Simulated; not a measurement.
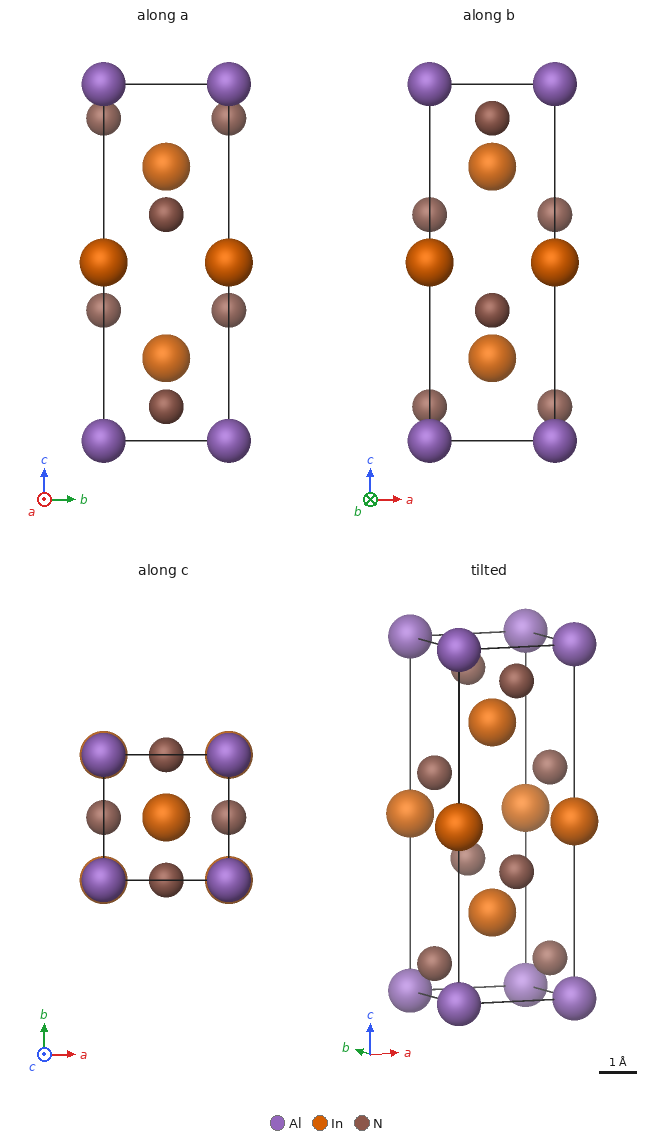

Shown here is a spheres-only view of the crystal, taken along the a axis, along the b axis, along the c axis and slightly off an axis. Atoms at the boundary of the conventional unit cell (the box) are drawn once for each face, edge or corner they touch.

Lattice parameters: a = 3.443 Å, b = 3.443 Å, c = 9.806 Å, α = 90.00°, β = 90.00°, γ = 90.00°.

Give the structure in the form of a table of Wyckoff sites, with free fractional coordinates to two decimals.

Answer. Space group P-4m2 (No. 115).
```json
{"atom": "Al", "site": "1a", "x": "0.00", "y": "0.00", "z": "0.00"}
{"atom": "In", "site": "2f", "x": "0.50", "y": "0.50", "z": "0.23"}
{"atom": "In", "site": "1d", "x": "0.00", "y": "0.00", "z": "0.50"}
{"atom": "N", "site": "2g", "x": "0.00", "y": "0.50", "z": "0.63"}
{"atom": "N", "site": "2g", "x": "0.50", "y": "0.00", "z": "0.90"}
```

Source of the structure: a structure type filled with these elements by a generator (whether the compound takes this form wasn't checked). Atoms and cell were optimised with DFT PBE, scalar-relativistic, plane waves, PAW.

The PBE cell relaxation behind this (8 atoms in its input) took 33 s of wall time on one thread of AMD EPYC 9R45 (Zen 5), with a peak memory of 0.54 GiB. Launch command: `dft run input.yaml --threads 1 --pin off --max-ram 2560MiB --backend cpu --events-out ev --progress --plain --runs-dir out`. The host was shared, and the program was a development build.
